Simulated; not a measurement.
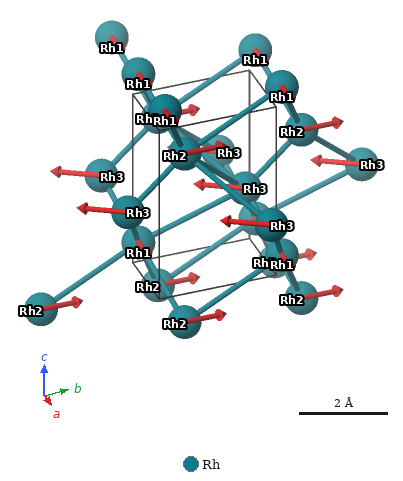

This is a relaxation of a crystal of Rh (built on the Se_154 type) (coarse preliminary run). The starting structure is drawn; red arrows show the displacements (the part carried along by the change of the cell is left out), magnified 3 times.

The picture is a ball-and-stick view of the cell of the calculation, seen slightly off an axis.

Case: Se type (P3_221, No. 154).

These are results of DFT PBE, scalar-relativistic, plane waves, PAW, not measurements. Settings: plane-wave cutoff 420 eV; k-point mesh 6 × 6 × 4; occupations gaussian; smearing width 0.1 eV; no spin polarisation; cell and atoms relaxed; force threshold 0.04 eV/Å; at most 70 steps.

### What did the optimiser do to the structure, and how much energy did it gain?

The energy falls by 3851 meV per atom in 7 accepted moves (8 points after the start). The largest force component goes from 25 to 0.001 eV/Å. The pressure goes from 161.32 to 0.05 GPa. The SCF was repeated once at an unchanged geometry on a basis and grid sized afresh for the cell, which shifted the energy by 2.1 meV per atom at most. The largest moves relative to the cell, 0.42 Å, are those of Rh1, Rh2 and Rh3. Rh3 goes along [−1 −1 0]. The drawn cell changes as follows: a = b 3.496 → 3.629 Å (+3.8 %), c 3.973 → 4.283 Å (+7.8 %); the volume changes by +16.2 %. Near-neighbour distances that change, for instance: Rh1–Rh2 1.865 → 2.536 Å, Rh1–Rh2 (another image) 2.783 → 2.535 Å. Among the angles between lasting bonds that change: Rh2–Rh1–Rh3 154.7° → 180.0°, Rh2–Rh1–Rh3 64.2° → 88.6°, Rh2–Rh1–Rh3 159.7° → 180.0°. The space group (tolerance 0.01 Å) goes from P3_221 (No. 154) to R-3m (No. 166). The run took of the order of 18 core-seconds on a shared host.

Limits of the set-up: the k-point mesh may be coarse for a cell with partly filled bands.
